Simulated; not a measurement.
# Geometry relaxation of Ag

- system: Ag (Im-3m, 1 atom in the cell)
- method: DFT, PBE, PAW with the program's default frozen-core files, scalar-relativistic, no spin polarisation

The structure was built on a prototype by a generator; it need not be a known phase. Its volume is 0.43 times that of the source entry. It belongs to a series of runs on one base structure; here: bcc relaxed under pressure, PAW files. Figures and captions count atoms from 1; the log counts them from 0 in places.

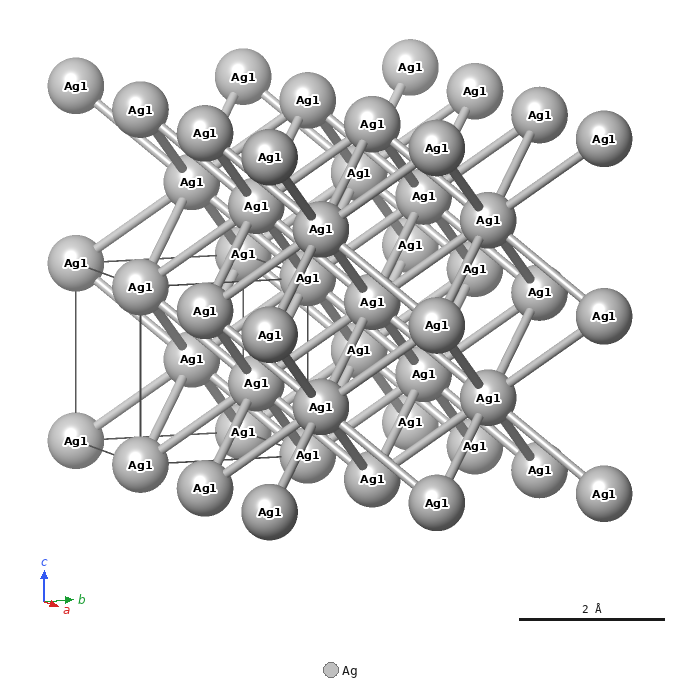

**Figure 1.** The starting structure (ball-and-stick view of the cell 2 times as large as that of the calculation, set on its symmetry axes, repeated 3 × 2 × 2, seen slightly off an axis; atoms are numbered from 1 in the order of the input).

### Key numbers

```csv
quantity,value
outcome,converged
space group (tolerance 0.01 Å),Im-3m (229)
electrons treated,19
free energy,−7579.9134 eV
Fermi energy,47.308 eV
pressure,789.83 GPa
final volume,7.66 Å³
largest force (length of the vector) at the end,under 0.001 eV/Å
final cell,"a = 2.150 Å, b = 2.150 Å, c = 2.150 Å, α = 109.47°, β = 109.47°, γ = 109.47°"
hardware,"1 thread of Arm Neoverse V1, 24 GiB of memory available, shared host"
wall time,6.5 s
peak memory,0.31 GiB
```

### Notes

The cell was relaxed to the target pressure of the input; what is minimised is then the enthalpy E + pV.

### Input
```yaml
crystal:
  lattice:
    - [-1.2415491615, 1.2415491615, 1.2415491615]
    - [1.2415491615, -1.2415491615, 1.2415491615]
    - [1.2415491615, 1.2415491615, -1.2415491615]
  atoms:
    - { symbol: Ag, position: [0.0, 0.0, 0.0] }
kpoints:
  mp_grid: { grid: [22, 22, 22] }
scf:
  occupations: { method: fermi_dirac, width: 0.08 }
hamiltonian:
  xc: pbe
  pseudopotentials: { kind: paw }
output:
  forces: true
  stress: true
  eigenvalues: true
  write_density: true
  write_potential: true
  elf: true
  volumetric_format: npy
relax:
  f_tol: 0.005
  max_steps: 40
  cell: { p_target: 790.0, stress_tol: 0.395 }
```

Run as:
```bash
dft run input.yaml --threads 1 --pin off --max-ram 3584MiB --backend cpu --events-out ev --progress --plain --runs-dir out
```

### What the program printed
```
Engine: dft, aarch64-unknown-linux-gnu
Pseudopotentials: kind: paw
Pseudopotential: Ag, paw, valence charge 19, recommended cutoff 420 eV (normal), Ag.paw
Functional definition: PBE
  parameter kappa = 0.804
  parameter beta = 0.06672455060314922
  exchange = pbe_x(kappa = kappa, mu = beta*pi^2/3)
  correlation = pbe_c(beta = beta)
Crystal: 1 atoms, lattice volume = 7.655 Å³
Basis set: ecut = 420 eV, 141 PW (Γ), exchange–correlation on 30×30×30 points (8 copies of the dense FFT grid, shifted against one another)
Bands: 14, of which v1, the nominal top of the filled ones, is band 10 counted from 1 (9 counted from 0)
Symmetry: 48 space group operations
Space group: Im-3m (ITA 229), of the structure as read, at distance tolerance 2.0e-5 Å
k-points: 328 of 10648
Non-local potential: Ag, projectors of the file, l = 0: 3, l = 1: 2, l = 2: 2, l = 3: 1
PAW form: soft (Blöchl's): semilocal exchange-correlation on the pseudo side does not see the compensation charge
PAW one-centre angular grid: Ag, 590 points (default); XC on 64 Gauss nodes
Initial density: superposition of atomic densities (neutral atoms: chi_scale 0, normalization atom), corrected by the library's trained network
Initial wavefunctions: pseudopotential atomic-orbital guess
Functional: x = pbe(κ = 0.804, μ = 0.2195149727645171), c = pbe(β = 0.06672455060314922)
SCF iter   1: F=—  HF=-7579.904632 eV  |F-HF|=—  |Δ(HF+E_count)|=         —  Δρ=1.97e-2  dr2=1.17e-2  ethr=1.77e-3  ⟨swp⟩=5.0  Hψ=24292  notcnv=0
preconditioner: auto → none  [metal: Δε(μ)=0.015 eV  Ē_g=26.972 eV  σ=0.080 eV  W_gap=0.05  n_scr=0 (ndim 8)  ℏωp=44.5 eV  f_vac=0.000  D(μ)=0.12/eV (n_scr^D=0)]
SCF iter   2: F=—  HF=-7579.910068 eV  |F-HF|=—  |Δ(HF+E_count)|=   5.44e-3  Δρ=6.57e-3  dr2=5.16e-4  ethr=6.17e-5  ⟨swp⟩=2.6  Hψ=10562  notcnv=0  defer=13
SCF iter   3: F=—  HF=-7579.913180 eV  |F-HF|=—  |Δ(HF+E_count)|=   3.11e-3  Δρ=2.75e-3  dr2=2.60e-4  ethr=2.72e-6  ⟨swp⟩=2.1  Hψ=7477  notcnv=0  defer=15
SCF iter   4: F=—  HF=-7579.913383 eV  |F-HF|=—  |Δ(HF+E_count)|=   2.03e-4  Δρ=1.50e-4  dr2=6.33e-7  ethr=1.37e-6  ⟨swp⟩=2.9  Hψ=7754  notcnv=0  defer=15
SCF iter   5: F=—  HF=-7579.913374 eV  |F-HF|=—  |Δ(HF+E_count)|=   8.90e-6  Δρ=1.51e-5  dr2=1.19e-8  ethr=3.33e-9  ⟨swp⟩=2.2  Hψ=7089  notcnv=0  defer=15
SCF iter   6: F=-7579.913374 eV  HF=-7579.913374 eV  |F-HF|=7.28e-12  |Δ(HF+E_count)|=   5.23e-9  Δρ=1.05e-6  dr2=3.20e-11  ethr=6.25e-11  ⟨swp⟩=5.6  Hψ=24113  notcnv=0
SCF 1 converged in 6 iterations: F = -7579.913374 eV  dr2 = 3.20e-11
  greatest PAW one-centre occupation: 1.003 electrons in one spin orbital (limit 2), on the Ag atom at site 0 (counted from 0), in its partial waves of l = 1
relax step   1: F+E_penalty+E_count = -7579.91337400 eV  Δ(F+E_penalty+E_count) = +0.000e0 eV  max|allowed force component| = 0.000e0 eV/Å  Δτ_max = 0.0000 Å  P = +789.833 GPa  Ω = 7.655 Å³  (6 SCF iters, accepted)
Initial density: handed on by an earlier stage of this run
Initial wavefunctions: pseudopotential atomic-orbital guess (no wavefunctions were taken with the density)
iter 1 solved again at ethr=2.09e-8 eV; its pass at ethr=3.10e-3 eV (dr2=3.97e-6 eV) is discarded
SCF iter   1: F=—  HF=-7579.913373 eV  |F-HF|=—  |Δ(HF+E_count)|=         —  Δρ=1.05e-6  dr2=3.43e-11  ethr=2.09e-8  ⟨swp⟩=2.9  Hψ=35273  notcnv=0
eigensolver tolerance schedule: the retry pair's looser diagonalisation over-reported the residual by 115744.20 of it (diagonalisation noise at 3.53 of the residual, at the tolerance the schedule requests for it); recorded, not acted on — ethr = c·dr2/N_el stays at c = 1.0e-1
preconditioner: auto → none  [metal: Δε(μ)=0.019 eV  Ē_g=26.940 eV  σ=0.080 eV  W_gap=0.06  n_scr=0 (ndim 8)  ℏωp=44.5 eV  f_vac=0.000  D(μ)=0.12/eV (n_scr^D=0)]
SCF iter   2: F=—  HF=-7579.913374 eV  |F-HF|=—  |Δ(HF+E_count)|=   1.11e-6  Δρ=5.73e-7  dr2=6.89e-12  ethr=1.00e-12  ⟨swp⟩=6.9  Hψ=22893  notcnv=0
SCF iter   3: F=-7579.913374 eV  HF=-7579.913374 eV  |F-HF|=0.00e0  |Δ(HF+E_count)|=    0.00e0  Δρ=1.45e-7  dr2=9.46e-13  ethr=1.00e-12  ⟨swp⟩=3.2  Hψ=16721  notcnv=0
SCF 2 converged in 3 iterations: F = -7579.913374 eV  dr2 = 9.46e-13
relax step   2: F+E_penalty+E_count = -7579.91337400 eV  Δ(F+E_penalty+E_count) = -1.819e-12 eV  max|allowed force component| = 0.000e0 eV/Å  Δτ_max = 0.0000 Å  P = +789.833 GPa  Ω = 7.655 Å³  stress off target by 1.67e-1 GPa  SCF on the basis re-selected at this cell (its energy is not comparable with the rows above)  (3 SCF iters)
basis re-selected at this cell: Δ(F+E_penalty+E_count) = -1.819e-12 eV, ΔP = -0.000 GPa vs the last step (what re-selecting the basis moved, of the pressure what is left beyond the Pulay correction that the steps carried, after the strain that the cell walked since its last selection, with what the two solves' SCF thresholds leave and, on support functions, any second-order correction that the steps lacked; it is no measure of the basis error at this ecutwfc). This SCF's stress stands 1.67e-1 GPa from its target on what of the cell is left free (relax.cell.stress_tol is 3.95e-1 GPa) and its largest allowed force component is 0.00e0 eV/Å (relax.f_tol is 5.00e-3 eV/Å): within both
SCF converged after 3 iterations
Free energy (F): -7579.913374 eV
Harris-Foulkes:  -7579.913374 eV  (|F-HF|=0.00e0)
Internal energy: -7579.910886 eV  (E = F + TS)
E sigma→0 (E₀):  -7579.912130 eV
Entropy (-TS):   -0.002488 eV (-2.488 meV/atom)
Fermi energy:    47.307760 eV
--- Per-component energies (eV) ---
  E_band       = 224.049001
  E_kinetic    = 565.039711
  E_local      = -876.589826  (includes V_loc(G=0)·N_el)
  E_nonlocal   = 84.471839
  E_hartree    = 559.792679
  E_xc         = -195.849606
  E_vxc        = -250.029080  (∫ρ·V_xc dr)
  E_paw        = -3907.477492  (= ΣΔE_a)
  E_vpaw       = -418.429346  (= ΣTr[D̂ρ^β])
  E_aug_tail   = 0.000303  (compensation charges beyond the density's cutoff)
  E_ewald      = -3809.298494
  E_smearing   = -0.002488  (= −TS)
  E_closure    = 0.000000  (closes the sum)
  Σ components = -7579.913374   (vs F -7579.913374, Δ=0.00e0)
--- Forces (eV/Å), atoms counted from 1 ---
  atom   1  Ag    -0.00000000     0.00000000     0.00000000
  max |Σ_I F_I| component: 3.49e-32 eV/Å
--- Stress (GPa, compression-positive) ---
      789.833010       0.000000       0.000000
       -0.000000     789.833010       0.000000
        0.000000      -0.000000     789.833010
  P = ⅓ Tr σ = 789.8330 GPa (7898.330 kbar)
--- Band table (eV; the first three rows and the last of 328) ---
  k-point 0: bands = ["-50.4375", "-12.4431", "-12.4431", "-12.4431", "30.3400", "34.9698", "34.9698", "34.9698", "39.4745", "39.4745", "62.6622", "62.6622", "62.6622", "81.0988"]
  k-point 1: bands = ["-50.4249", "-12.5034", "-12.4617", "-12.4436", "30.4878", "34.8984", "34.9710", "35.1039", "39.3718", "39.4783", "62.7594", "62.8891", "62.8987", "79.9367"]
  k-point 2: bands = ["-50.3880", "-12.6781", "-12.5157", "-12.4453", "30.9027", "34.6939", "34.9783", "35.5013", "39.1152", "39.4921", "63.0112", "63.5226", "63.5548", "77.8522"]
  k-point 327: bands = ["-49.3806", "-14.3244", "-14.3244", "-14.3244", "29.2773", "29.2773", "42.7389", "42.7389", "42.7389", "55.7805", "55.7805", "55.7805", "70.5827", "70.5827"]
--- Relaxed structure (1 steps of the walk, 1 accepted, 1 SCFs on fresh bases) ---
  F+E_penalty+E_count = -7579.91337400 eV   max|allowed force component| = 0.000e0 eV/Å   (the final SCF, on the basis selected at the relaxed cell)
  cell:  # Å, volume = 7.6551 Å³
    - [-1.2415491615, 1.2415491615, 1.2415491615]
    - [1.2415491615, -1.2415491615, 1.2415491615]
    - [1.2415491615, 1.2415491615, -1.2415491615]
  atoms:
    - { symbol: Ag, position: [0.0, 0.0, 0.0] }
```

### File rho_z.tsv
```
# z_ang	rho[e/angstrom^3]
# format = dft-planar-average/11
# lattice	-1.241549162	1.241549162	1.241549162
# lattice	1.241549162	-1.241549162	1.241549162
# lattice	1.241549162	1.241549162	-1.241549162
# sites	1
# site	47	0.000000000	0.000000000	0.000000000
0.000000	4.416111e0
0.143362	4.213722e0
0.286723	3.665130e0
0.430085	2.918684e0
0.573447	2.151523e0
0.716809	1.510923e0
0.860170	1.078270e0
1.003532	8.686967e-1
1.146894	8.686967e-1
1.290256	1.078270e0
1.433617	1.510923e0
1.576979	2.151523e0
1.720341	2.918684e0
1.863703	3.665130e0
2.007064	4.213722e0
```

### File v_z.tsv
```
# z_ang	v_es[eV]	v_tot[eV]
# format = dft-planar-average/11
# xc	pbe
# density_cutoff_ev	1680
# datasets	Ag=:simpson_from_first_knot:soft
# lattice	-1.241549162	1.241549162	1.241549162
# lattice	1.241549162	-1.241549162	1.241549162
# lattice	1.241549162	1.241549162	-1.241549162
# sites	1
# site	47	0.000000000	0.000000000	0.000000000
0.000000	1.950870e1	-2.282360e-2
0.143362	1.990752e1	5.624646e-1
0.286723	2.108311e1	2.271121e0
0.430085	2.294811e1	4.945874e0
0.573447	2.532365e1	8.293532e0
0.716809	2.791146e1	1.187445e1
0.860170	3.025095e1	1.508065e1
1.003532	3.163774e1	1.700365e1
1.146894	3.163774e1	1.700365e1
1.290256	3.025095e1	1.508065e1
1.433617	2.791146e1	1.187445e1
1.576979	2.532365e1	8.293532e0
1.720341	2.294811e1	4.945874e0
1.863703	2.108311e1	2.271121e0
2.007064	1.990752e1	5.624646e-1
```

### Trajectory as extended XYZ (Å, eV, eV/Å), 2 frames, from step=1 to step=2
```
1
Lattice="-1.2415 1.2415 1.2415 1.2415 -1.2415 1.2415 1.2415 1.2415 -1.2415" Properties=species:S:1:pos:R:3:forces:R:3 step=1 energy=-7579.91337 pressure_GPa=789.83
Ag    0.0000    0.0000    0.0000    0.0000   0.0000   0.0000
1
Lattice="-1.2415 1.2415 1.2415 1.2415 -1.2415 1.2415 1.2415 1.2415 -1.2415" Properties=species:S:1:pos:R:3:forces:R:3 step=2 energy=-7579.91337 pressure_GPa=789.83
Ag    0.0000    0.0000    0.0000    0.0000   0.0000   0.0000
```

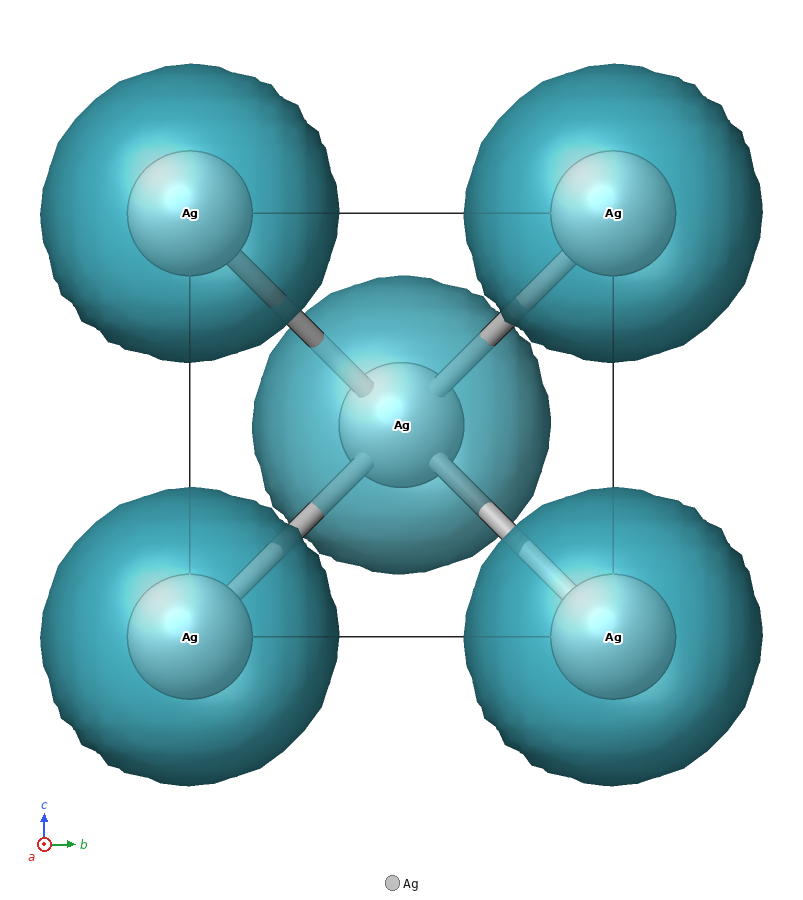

**Figure 2.** Isosurface of the valence pseudo-density at 1.5 e/Å³ (cyan), seen along the a axis. Sticks mark near contacts. The outline is the cell set on symmetry axes. At this value the density breaks into separate islands; it holds about 80 % of the electrons treated as valence (semicore included). It is pinched off along the Ag–Ag (2.15 Å) contacts. On the grid the lowest density along these lines, outside the cores, is 0.96 e/Å³ (Ag–Ag, 2.15 Å). The fields are those of the smooth PAW valence density.

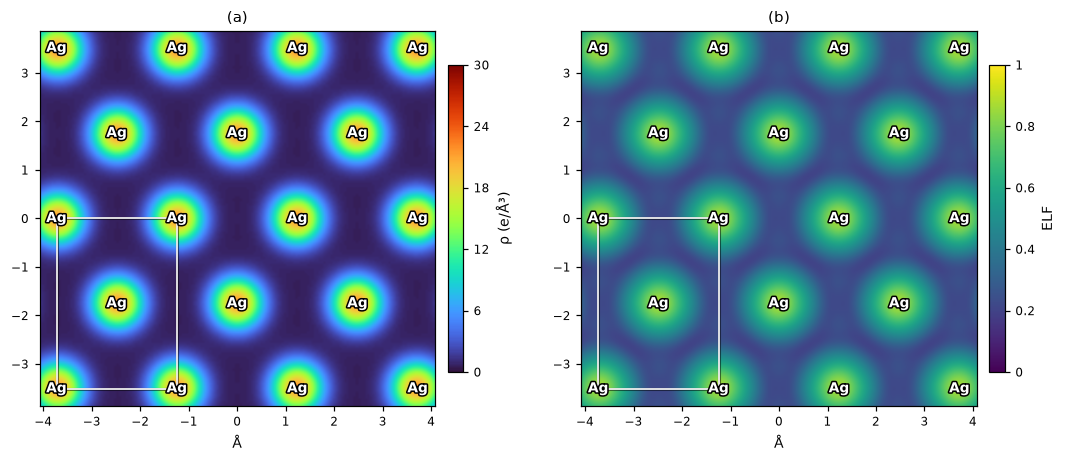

**Figure 3.** (a) valence charge density (pseudo); (b) electron localisation function on the (011) plane of the conventional cell. The section cuts through Ag sites. Ag–Ag (2.15 Å): ρ at the midpoint is about 0.94 e/Å³; the ELF is about 0.20 at the midpoint (no shared electron pair). Away from the nuclei the density in this plane falls to 0.57 e/Å³ at its lowest. The strong features right at Ag lie inside the PAW spheres (semicore, d or f shells) and say nothing about bonding.
